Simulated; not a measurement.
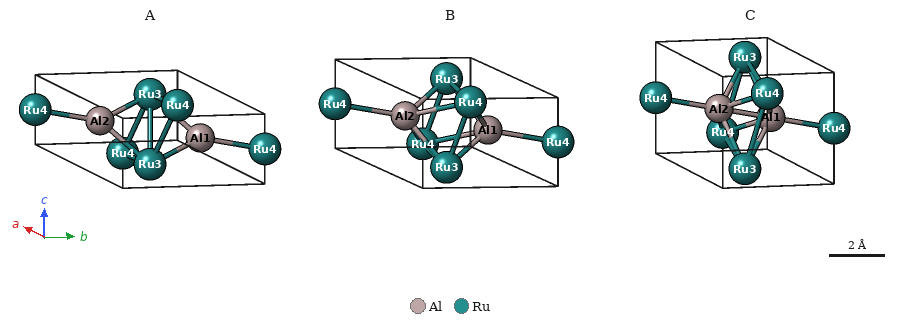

3 geometries from one relaxation of crystalline AlRu (a generated structure, set up in Cmmm) (coarse preliminary run), in shuffled order. The picture is a ball-and-stick view of the cell of the calculation, seen from a free direction.

Method: DFT PBE, scalar-relativistic, plane waves, PAW. Settings: plane-wave cutoff 420 eV; k-point mesh 6 × 6 × 4; occupations gaussian; smearing width 0.1 eV; no spin polarisation; cell and atoms relaxed; force threshold 0.04 eV/Å; at most 70 steps.

**Put them in the order of the run, from the start to the converged end.**

C, B, A. They are steps 0, 9, 19, at +903 meV per atom, +181 meV per atom relative to the last. The largest moves relative to the cell, 0.67 Å, are those of Al1 and Al2. Al1 goes along [−1 1 0]. Ru stays in place. Cell: a = b 4.089 → 5.214 Å (+27.5 %), c 4.420 → 2.771 Å (−37.3 %), γ 121.1° → 123.3°. Volume −0.5 %. Near-neighbour distances that change, for instance: Al1–Al2 2.071 → 4.010 Å, Ru3–Ru3 4.420 → 2.771 Å, Al1–Al1 4.420 → 2.771 Å, Al1–Ru4 2.261 → 3.185 Å. Near contacts open: Al1–Al2 (2.07 → 4.01 Å), Al1–Ru4 (2.26 → 3.18 Å), Al2–Ru4 (2.26 → 3.18 Å). Among the angles between lasting bonds that change: Ru3–Al1–Ru3 129.8° → 69.3°, Al2–Al1–Al2 106.9° → 153.7°, Ru3–Ru4–Ru3 95.4° → 58.5°. The space group stays Cmmm (No. 65). The energy falls by 903 meV per atom in 16 accepted moves (19 points after the start). Largest force component: 7.2 eV/Å at the start, 0.0026 eV/Å at the end. Pressure: 30.33 GPa at the start and −0.05 GPa at the end. At 3 points the geometry stayed and the basis and grid were re-selected for the new cell (energy shift of 15.4 meV per atom at most each time).

Run time: the PBE cell relaxation behind this (4 atoms in its input) needed 71 s of wall time on one thread of Intel Xeon Platinum 8259CL (Skylake/Cascade Lake), with a peak memory of 0.42 GiB. Launch command: `dft run input.yaml --threads 1 --pin off --max-ram 2560MiB --backend cpu --events-out ev --progress --plain --runs-dir out`. The host was shared with other jobs. The program was a development build.
